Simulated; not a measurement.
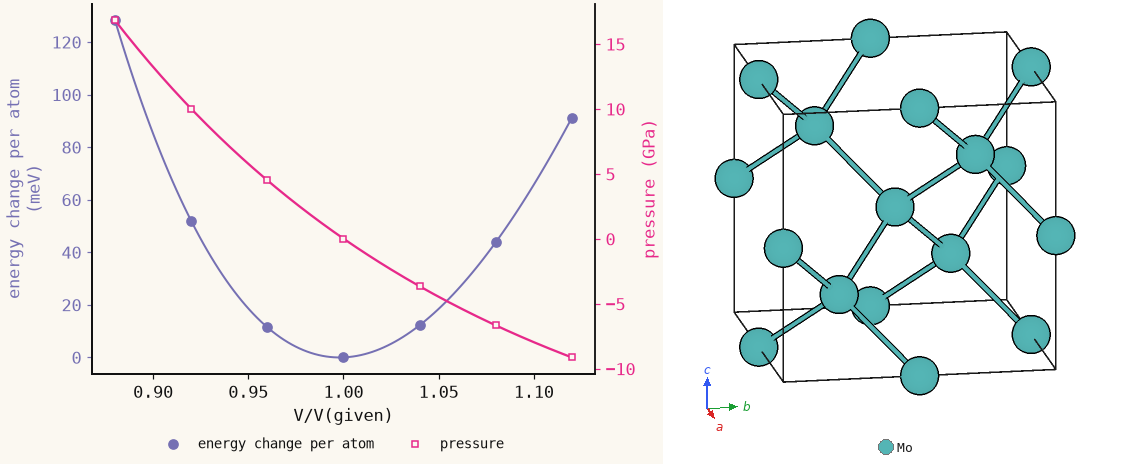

Energy change per atom and pressure against V/V(given) for Mo, space group Fd-3m (No. 227). The conventional cell is drawn beside the plot.

V(given) is 23.37 Å³/atom.

A third-order Birch–Murnaghan fit gives V0 = 23.32 Å³/atom, B0 = 102 GPa and B′ = 4.1. The energy change per atom is 128 meV at V/V(given) 0.88 and 91 meV at 1.12; the lowest computed point is at V/V(given) 1.00 (0 meV). The pressure falls from 16.82 GPa at V/V(given) 0.88 to −9.13 GPa at 1.12, and changes sign near 1.00.

Calculation: plane-wave DFT, scalar-relativistic PAW made under PBE with cores redone for the functional, no dispersion; the given relaxed cell is scaled uniformly, energy at zero smearing counts from the unscaled cell, pressure at the given Fermi-Dirac smearing is positive in compression. Level: revPBE, no spin polarisation.

wave cutoff 420 eV; smearing width 0.1 eV; k mesh 11×11×11.

Structure:
```cif
data_structure
_symmetry_space_group_name_H-M 'P 1'
_symmetry_Int_Tables_number 1
_cell_length_a 4.0430
_cell_length_b 4.0430
_cell_length_c 4.0430
_cell_angle_alpha 60.000
_cell_angle_beta 60.000
_cell_angle_gamma 60.000
_cell_volume 46.73
loop_
_atom_site_label
_atom_site_type_symbol
_atom_site_fract_x
_atom_site_fract_y
_atom_site_fract_z
_atom_site_occupancy
Mo1 Mo 0.12500 0.12500 0.12500 1
Mo2 Mo 0.87500 0.87500 0.87500 1
```

Input of one of the runs behind the figure:
```
crystal:
  lattice:
    - [0.0, 2.8202114637, 2.8202114637]
    - [2.8202114637, 0.0, 2.8202114637]
    - [2.8202114637, 2.8202114637, 0.0]
  atoms:
    - { symbol: Mo, position: [0.125, 0.125, 0.125] }
    - { symbol: Mo, position: [0.875, 0.875, 0.875] }
hamiltonian:
  xc: revpbe
  pseudopotentials:
    kind: paw
    paw:
      Mo: "pseudopotentials/Mo.paw"
basis:
  ecutwfc: 420
  fft_grid_basis: typed
kpoints:
  mp_grid: { grid: [11, 11, 11], shift: [0, 0, 0] }
magnetization:
  spin_polarized: false
scf:
  occupations: { method: fermi_dirac, width: 0.1 }
  lower_state_search: "off"
output:
  stress: true
```

Run as:
```bash
dft run input.yaml --threads 2 --pin off --max-ram 5120MiB --backend cpu --events-out ev --progress --plain --runs-dir out
```

Cost: 7 timed runs behind this (revPBE equation of state; inputs of 2 atoms) took 1.2 to 2 s of wall time each (median 1.5 s), on 2 threads of Intel Xeon Platinum 8488C (Sapphire Rapids). The hosts were shared, so the times are rough. The program was a development build.
